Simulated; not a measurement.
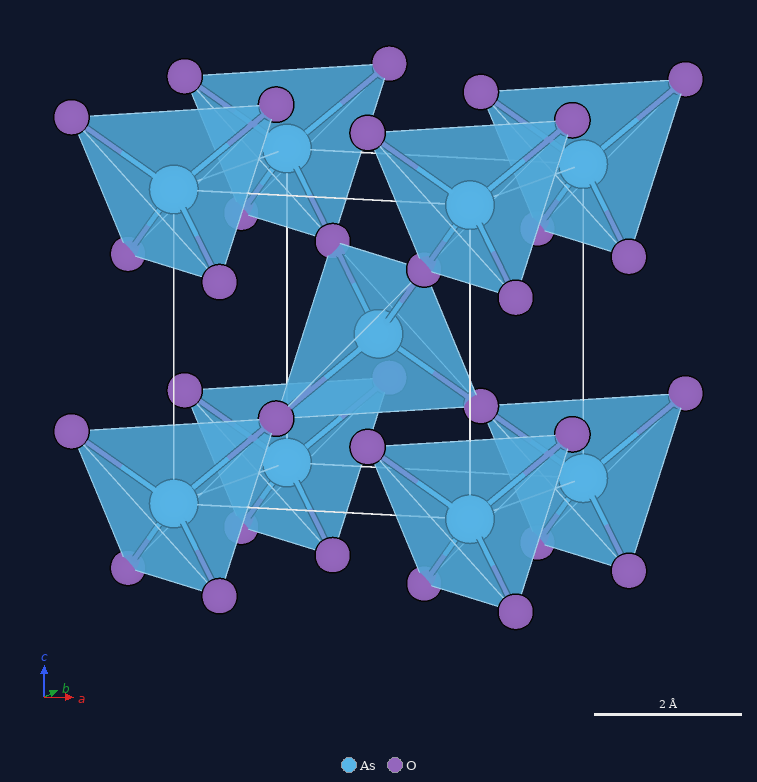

The structure as given in the input (polyhedral view of the cell of the calculation, seen slightly off an axis; polyhedra are completed across the faces of the cell).

# AsO$_{2}$: geometry relaxation (part 1 of 2)

AsO$_{2}$ (6 atoms in the cell), computed with DFT PBE, scalar-relativistic, plane waves, PAW, no spin polarisation.

The structure was made by swapping elements on the sites of another compound; it need not be a known phase. It belongs to a series of runs on one base structure; here: anti-cuprite type (Pn-3m, No. 224).

## Log
```
Engine: dft, aarch64-unknown-linux-gnu
Pseudopotentials: kind: paw
Pseudopotential: As, paw, valence charge 15, recommended cutoff 420 eV (normal), As.paw
Pseudopotential: O, paw, valence charge 6, recommended cutoff 420 eV (normal), O.paw
Functional definition: PBE
  parameter kappa = 0.804
  parameter beta = 0.06672455060314922
  exchange = pbe_x(kappa = kappa, mu = beta*pi^2/3)
  correlation = pbe_c(beta = beta)
Crystal: 6 atoms, lattice volume = 81.091 Å³
Basis set: ecut = 420 eV, 1575 PW (Γ), exchange–correlation on 60×60×60 points (8 copies of the dense FFT grid, shifted against one another)
Bands: 33, of which v1, the nominal top of the filled ones, is band 27 counted from 1 (26 counted from 0)
Symmetry: 48 space group operations
Space group: Pn-3m (ITA 224), of the structure as read, at distance tolerance 4.3e-5 Å
k-points: 10 of 64
Non-local potential: As, projectors of the file, l = 0: 2, l = 1: 2, l = 2: 3, l = 3: 1
Non-local potential: O, projectors of the file, l = 0: 2, l = 1: 2, l = 2: 1
PAW form: soft (Blöchl's): semilocal exchange-correlation on the pseudo side does not see the compensation charge
PAW one-centre angular grid: As, 590 points (default); XC on 64 Gauss nodes
PAW one-centre angular grid: O, 110 points (default); XC on 64 Gauss nodes
Initial density: superposition of atomic densities (neutral atoms: chi_scale 0, normalization atom), corrected by the library's trained network
Initial wavefunctions: pseudopotential atomic-orbital guess
Functional: x = pbe(κ = 0.804, μ = 0.2195149727645171), c = pbe(β = 0.06672455060314922)
SCF iter   1: F=—  HF=-11976.436423 eV  |F-HF|=—  |Δ(HF+E_count)|=         —  Δρ=3.65e-3  dr2=4.01e-3  ethr=1.77e-3  ⟨swp⟩=5.8  Hψ=1358  notcnv=0
preconditioner: auto → Kerker (q_TF=auto, 2.550 Å⁻¹)  [metal: Δε(μ)=0.080 eV  Ē_g=12.484 eV  σ=0.100 eV  W_gap=0.42  n_scr=26 (ndim 8)  ℏωp=24.0 eV  f_vac=0.009  D(μ)=5.39/eV (n_scr^D=56)]
SCF iter   2: F=—  HF=-11976.436279 eV  |F-HF|=—  |Δ(HF+E_count)|=   1.45e-4  Δρ=1.94e-3  dr2=1.32e-3  ethr=7.42e-6  ⟨swp⟩=2.6  Hψ=687  notcnv=0
SCF iter   3: F=—  HF=-11976.436469 eV  |F-HF|=—  |Δ(HF+E_count)|=   1.90e-4  Δρ=3.91e-4  dr2=1.60e-4  ethr=2.44e-6  ⟨swp⟩=2.9  Hψ=592  notcnv=0
SCF iter   4: F=—  HF=-11976.436466 eV  |F-HF|=—  |Δ(HF+E_count)|=   2.56e-6  Δρ=1.20e-4  dr2=1.44e-5  ethr=2.97e-7  ⟨swp⟩=2.0  Hψ=570  notcnv=0
SCF iter   5: F=—  HF=-11976.436747 eV  |F-HF|=—  |Δ(HF+E_count)|=   2.81e-4  Δρ=9.19e-5  dr2=6.74e-6  ethr=2.67e-8  ⟨swp⟩=2.0  Hψ=564  notcnv=0
SCF iter   6: F=—  HF=-11976.436751 eV  |F-HF|=—  |Δ(HF+E_count)|=   3.34e-6  Δρ=2.00e-5  dr2=2.75e-7  ethr=1.25e-8  ⟨swp⟩=2.9  Hψ=572  notcnv=0
SCF iter   7: F=-11976.436751 eV  HF=-11976.436751 eV  |F-HF|=9.19e-9  |Δ(HF+E_count)|=   3.40e-8  Δρ=3.63e-6  dr2=8.33e-9  ethr=1.85e-10  ⟨swp⟩=8.1  Hψ=1556  notcnv=0
SCF 1 converged in 7 iterations: F = -11976.436751 eV  dr2 = 8.33e-9
  greatest PAW one-centre occupation: 1.000 electrons in one spin orbital (limit 2), on the As atom at site 1 (counted from 0), in its partial waves of l = 2
relax step   1: F+E_penalty+E_count = -11976.43675070 eV  Δ(F+E_penalty+E_count) = +0.000e0 eV  max|allowed force component| = 3.084e-18 eV/Å  Δτ_max = 0.0000 Å  P = -5.310 GPa  Ω = 81.091 Å³  (7 SCF iters, dr2 threshold 1.00e-7 eV, accepted)
Crystal: 6 atoms, lattice volume = 79.136 Å³
Basis set: ecut = 420 eV, 1551 PW (Γ), exchange–correlation on 60×60×60 points (8 copies of the dense FFT grid, shifted against one another)
Initial density: handed on by an earlier stage of this run
Initial wavefunctions: those handed on with the density
iter 1 solved again at ethr=1.59e-5 eV; its pass at ethr=3.10e-3 eV (dr2=8.57e-3 eV) is discarded
SCF iter   1: F=—  HF=-11976.491086 eV  |F-HF|=—  |Δ(HF+E_count)|=         —  Δρ=3.57e-3  dr2=9.07e-3  ethr=1.59e-5  ⟨swp⟩=1.1  Hψ=1530  notcnv=0
preconditioner: auto → Kerker (q_TF=auto, 2.560 Å⁻¹)  [metal: Δε(μ)=0.061 eV  Ē_g=12.724 eV  σ=0.100 eV  W_gap=0.33  n_scr=26 (ndim 8)  ℏωp=24.3 eV  f_vac=0.002  D(μ)=5.45/eV (n_scr^D=56)]
SCF iter   2: F=—  HF=-11976.489181 eV  |F-HF|=—  |Δ(HF+E_count)|=   1.91e-3  Δρ=1.53e-3  dr2=2.11e-3  ethr=1.59e-5  ⟨swp⟩=2.4  Hψ=448  notcnv=0
SCF iter   3: F=—  HF=-11976.488753 eV  |F-HF|=—  |Δ(HF+E_count)|=   4.28e-4  Δρ=4.62e-4  dr2=2.19e-4  ethr=3.91e-6  ⟨swp⟩=2.0  Hψ=431  notcnv=0
SCF iter   4: F=—  HF=-11976.489089 eV  |F-HF|=—  |Δ(HF+E_count)|=   3.37e-4  Δρ=1.36e-4  dr2=2.00e-5  ethr=4.05e-7  ⟨swp⟩=2.0  Hψ=550  notcnv=0
SCF iter   5: F=—  HF=-11976.489087 eV  |F-HF|=—  |Δ(HF+E_count)|=   2.71e-6  Δρ=6.29e-5  dr2=2.48e-6  ethr=3.71e-8  ⟨swp⟩=2.0  Hψ=603  notcnv=0
SCF iter   6: F=-11976.489090 eV  HF=-11976.489090 eV  |F-HF|=8.46e-8  |Δ(HF+E_count)|=   3.55e-6  Δρ=1.06e-5  dr2=8.59e-8  ethr=1.11e-9  ⟨swp⟩=5.8  Hψ=1352  notcnv=0
SCF 2 converged in 6 iterations: F = -11976.489090 eV  dr2 = 8.59e-8
relax step   2: F+E_penalty+E_count = -11976.48909041 eV  Δ(F+E_penalty+E_count) = -5.234e-2 eV  max|allowed force component| = 4.934e-17 eV/Å  Δτ_max = 0.0000 Å  P = -1.973 GPa  Ω = 79.136 Å³  energy of the carried Pulay correction = +7.455e-3 eV  (6 SCF iters, dr2 threshold 6.00e-7 eV, accepted)
Crystal: 6 atoms, lattice volume = 78.025 Å³
Basis set: ecut = 420 eV, 1503 PW (Γ), exchange–correlation on 60×60×60 points (8 copies of the dense FFT grid, shifted against one another)
iter 1 solved again at ethr=6.78e-6 eV; its pass at ethr=3.10e-3 eV (dr2=3.66e-3 eV) is discarded
SCF iter   1: F=—  HF=-11976.500395 eV  |F-HF|=—  |Δ(HF+E_count)|=         —  Δρ=2.13e-3  dr2=3.17e-3  ethr=6.78e-6  ⟨swp⟩=2.2  Hψ=1364  notcnv=0
preconditioner: auto → Kerker (q_TF=auto, 2.566 Å⁻¹)  [metal: Δε(μ)=0.052 eV  Ē_g=12.857 eV  σ=0.100 eV  W_gap=0.29  n_scr=26 (ndim 8)  ℏωp=24.5 eV  f_vac=0.002  D(μ)=5.45/eV (n_scr^D=56)]
SCF iter   2: F=—  HF=-11976.499722 eV  |F-HF|=—  |Δ(HF+E_count)|=   6.72e-4  Δρ=9.09e-4  dr2=7.41e-4  ethr=5.87e-6  ⟨swp⟩=2.9  Hψ=520  notcnv=0
SCF iter   3: F=—  HF=-11976.499571 eV  |F-HF|=—  |Δ(HF+E_count)|=   1.51e-4  Δρ=2.80e-4  dr2=8.14e-5  ethr=1.37e-6  ⟨swp⟩=2.0  Hψ=431  notcnv=0
SCF iter   4: F=—  HF=-11976.499883 eV  |F-HF|=—  |Δ(HF+E_count)|=   3.12e-4  Δρ=8.96e-5  dr2=8.95e-6  ethr=1.51e-7  ⟨swp⟩=2.0  Hψ=563  notcnv=0
SCF iter   5: F=—  HF=-11976.499882 eV  |F-HF|=—  |Δ(HF+E_count)|=   1.12e-6  Δρ=3.80e-5  dr2=9.00e-7  ethr=1.66e-8  ⟨swp⟩=2.0  Hψ=603  notcnv=0
SCF iter   6: F=-11976.499883 eV  HF=-11976.499883 eV  |F-HF|=2.35e-8  |Δ(HF+E_count)|=   1.24e-6  Δρ=6.24e-6  dr2=2.79e-8  ethr=1.11e-9  ⟨swp⟩=5.3  Hψ=1316  notcnv=0
SCF 3 converged in 6 iterations: F = -11976.499883 eV  dr2 = 2.79e-8
relax step   3: F+E_penalty+E_count = -11976.49988300 eV  Δ(F+E_penalty+E_count) = -1.079e-2 eV  max|allowed force component| = 1.484e-17 eV/Å  Δτ_max = 0.0000 Å  P = +0.134 GPa  Ω = 78.025 Å³  energy of the carried Pulay correction = +1.178e-2 eV  (6 SCF iters, dr2 threshold 6.00e-7 eV, accepted)
Initial wavefunctions: pseudopotential atomic-orbital guess (no wavefunctions were taken with the density)
iter 1 solved again at ethr=3.66e-8 eV; its pass at ethr=3.10e-3 eV (dr2=1.97e-5 eV) is discarded
SCF iter   1: F=—  HF=-11976.489455 eV  |F-HF|=—  |Δ(HF+E_count)|=         —  Δρ=3.02e-4  dr2=1.06e-5  ethr=3.66e-8  ⟨swp⟩=3.0  Hψ=2112  notcnv=0
preconditioner: auto → Kerker (q_TF=auto, 2.566 Å⁻¹)  [metal: Δε(μ)=0.053 eV  Ē_g=12.852 eV  σ=0.100 eV  W_gap=0.29  n_scr=26 (ndim 8)  ℏωp=24.5 eV  f_vac=0.002  D(μ)=5.43/eV (n_scr^D=56)]
SCF iter   2: F=—  HF=-11976.489777 eV  |F-HF|=—  |Δ(HF+E_count)|=   3.22e-4  Δρ=1.49e-4  dr2=2.17e-6  ethr=1.96e-8  ⟨swp⟩=2.6  Hψ=554  notcnv=0
SCF iter   3: F=—  HF=-11976.489781 eV  |F-HF|=—  |Δ(HF+E_count)|=   4.02e-6  Δρ=3.02e-5  dr2=1.60e-7  ethr=4.01e-9  ⟨swp⟩=2.0  Hψ=501  notcnv=0
SCF iter   4: F=—  HF=-11976.489781 eV  |F-HF|=—  |Δ(HF+E_count)|=   2.05e-7  Δρ=3.73e-6  dr2=6.00e-9  ethr=2.97e-10  ⟨swp⟩=2.0  Hψ=599  notcnv=0
iter 5 did not close the SCF: its close was put off for the readings that it lacked (scf_convergence_deferred on its scf_iter line)
SCF iter   5: F=-11976.489781 eV  HF=-11976.489781 eV  |F-HF|=7.22e-10  |Δ(HF+E_count)|=   6.39e-9  Δρ=1.28e-6  dr2=9.85e-10  ethr=1.11e-11  ⟨swp⟩=2.0  Hψ=595  notcnv=0
SCF iter   6: F=-11976.489781 eV  HF=-11976.489781 eV  |F-HF|=5.46e-12  |Δ(HF+E_count)|=  8.37e-10  Δρ=2.82e-7  dr2=8.45e-11  ethr=1.82e-12  ⟨swp⟩=1.2  Hψ=1052  notcnv=0
SCF 4 converged in 6 iterations: F = -11976.489781 eV  dr2 = 8.45e-11
relax step   4: F+E_penalty+E_count = -11976.48978106 eV  Δ(F+E_penalty+E_count) = +1.010e-2 eV  max|allowed force component| = 1.388e-17 eV/Å  Δτ_max = 0.0000 Å  P = -0.099 GPa  Ω = 78.025 Å³  stress off target by 9.85e-2 GPa  SCF on the basis re-selected at this cell (its energy is not comparable with the rows above)  (6 SCF iters)
```

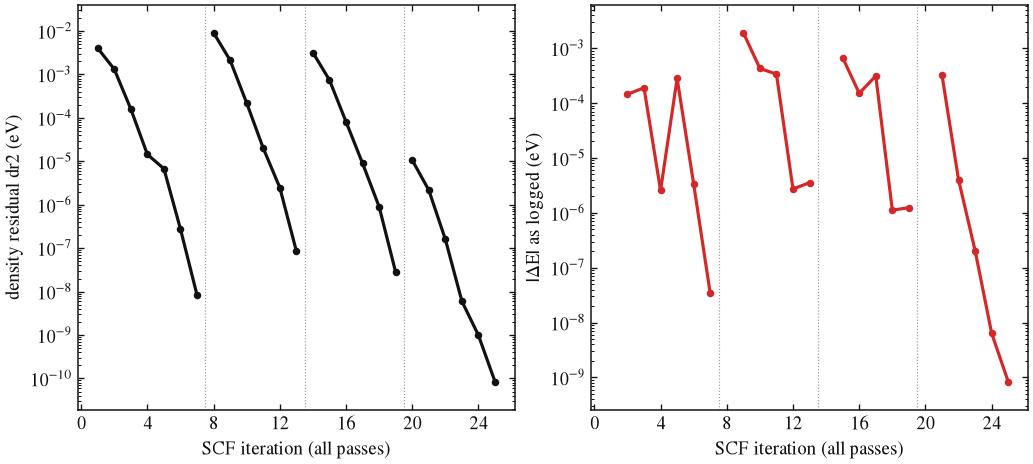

Convergence of the self-consistent field: density residual dr2 and size of the energy change against the SCF iteration. The dotted lines part the SCF passes of the relaxation: geometry steps, rejected trials and re-solves on a re-selected basis. The passes take 7, 6, 6 and 6 iterations.

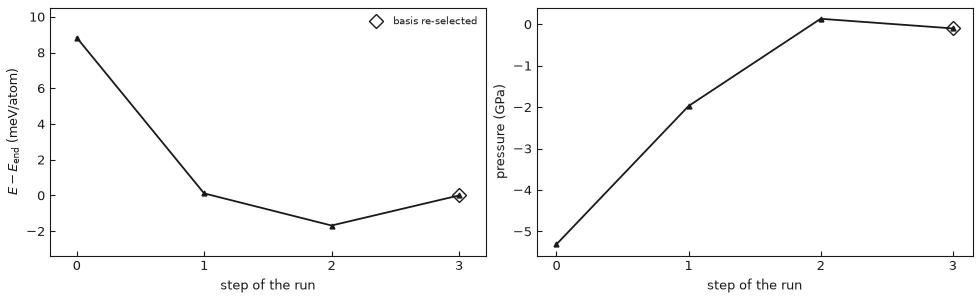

Progress of the relaxation, step by step (the first geometry is step 0 here and step 1 in the log).

Time and hardware: the PBE cell relaxation behind this (6 atoms in its input) took 7.2 s of wall time on one thread of Arm Neoverse V2, with a peak memory of 0.31 GiB. The command was `dft run input.yaml --threads 1 --pin off --max-ram 2560MiB --backend cpu --events-out ev --progress --plain --runs-dir out`. The host was shared, and the program was a development build.
